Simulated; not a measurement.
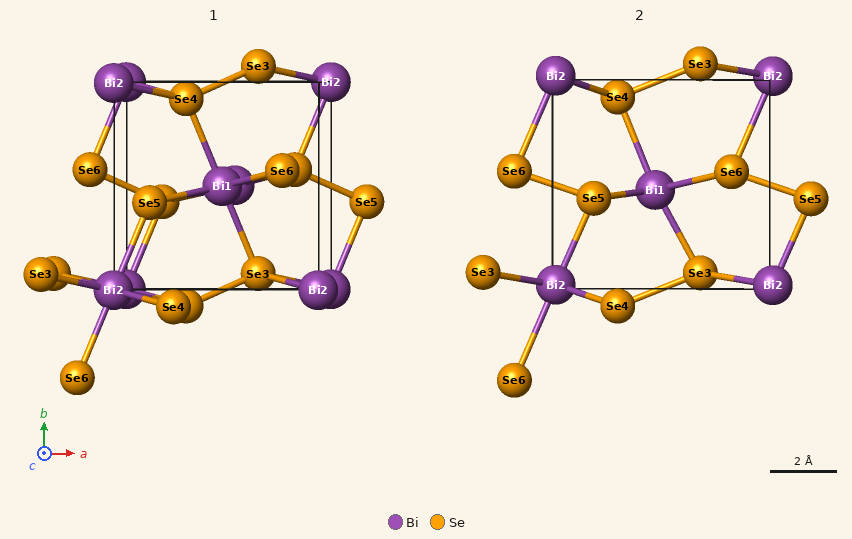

Two geometries of solid BiSe$_{2}$ (built on the MgF2-58 type type), drawn at one scale. One is the start of a relaxation, the other its converged end. A ball-and-stick model of the cell of the calculation, seen along the c axis.

Level of theory: DFT, PBEsol, plane waves, PAW. Set-up: plane-wave cutoff 420 eV; k-point mesh 4 × 4 × 4; occupations fermi dirac; smearing width 0.05 eV; no spin polarisation; cell and atoms relaxed; force threshold 0.01 eV/Å; at most 120 steps.

**Which of the two is the end point?**

Structure 1 is the relaxed one. Case: shaken. The atom that moves furthest relative to the cell is Se5 (0.49 Å roughly along [−1 0 −3]). By element the largest moves are Se 0.49 Å, Bi 0.22 Å. The volume changes by −5.5 %, with a 6.611 → 6.268 Å (−5.2 %), b 6.364 → 6.307 Å (−0.9 %), c 4.048 → 4.152 Å (+2.6 %), α 89.3° → 90.0°, β 90.4° → 101.4°, γ 90.1° → 90.0°. Among the contacts that change: Bi1–Se6 3.201 → 2.953 Å, Bi2–Se6 3.174 → 2.929 Å, Bi1–Se5 2.742 → 2.953 Å, Bi1–Se5 (another image) 2.792 → 2.934 Å. Bond angles that change, for instance: Bi2–Se3–Se4 127.4° → 98.2°, Bi1–Se5–Se6 125.5° → 98.3°, Bi2–Se4–Se3 120.7° → 98.2°. The space group (tolerance 0.01 Å) goes from P1 (No. 1) to P2_1/c (No. 14). Over 9 accepted moves (11 points after the start) the energy falls by 109 meV per atom. Largest force component: 1.7 eV/Å at the start, 0.0057 eV/Å at the end. Pressure: 0.28 GPa at the start and 0.02 GPa at the end. The line search rejected the trial step at point 2 of the run, counted from 0. At 1 point the geometry stayed and the basis and grid were re-selected for the new cell (energy shift of 0.1 meV per atom at most each time).

Limits of the set-up: the k-point mesh may be coarse for a cell with partly filled bands.

Cost: the PBEsol relaxation behind this (6 atoms in its input) took 6.2 min of wall time on 2 threads of Arm Neoverse N1, with a peak memory of 0.57 GiB. The command was `dft run input.yaml --threads 2 --pin off --max-ram 2211MiB --backend cpu --events-out ev --progress --plain --runs-dir out`. The host was shared, and the program was a development build.
